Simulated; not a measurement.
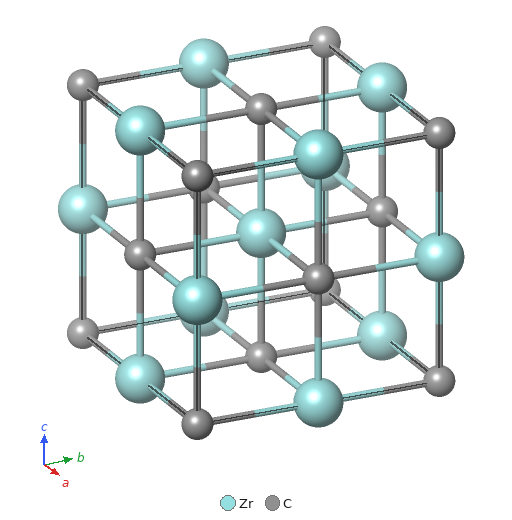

Ball-and-stick drawing of the structure, looking from a general direction. The edges of the conventional unit cell are marked.

Cell dimensions are a = 4.709 Å, b = 4.709 Å, c = 4.709 Å, α = 90.00°, β = 90.00°, γ = 90.00°.

**Which compound is drawn?**

ZrC. The cell holds 4 Zr, 4 C, counting shared atoms by their share.

**What kind of lattice is this?**

Face-centred cubic.

**Which of the 230 space groups is it?**

Fm-3m (No. 225), with Zr on 4b and C on 4a.

**What structure family is shown?**

Rock salt (NaCl type).

**What are the neighbours of Zr?**

Each Zr has six C in an octahedral arrangement at about 2.4 Å. Some metal-metal contacts may not be counted.

Provenance: a structure type known for this compound. Earlier steps of the study may have refined or changed the cell and positions. The program was used for an electronic-structure calculation on it.

Run time: the PBE single point behind this (2 atoms in its input) took 1.1 s on 4 threads of Intel Xeon at 2.5 GHz (Skylake/Cascade Lake), with a peak memory of 0.32 GiB. The host was shared with other jobs. The program was a development build.
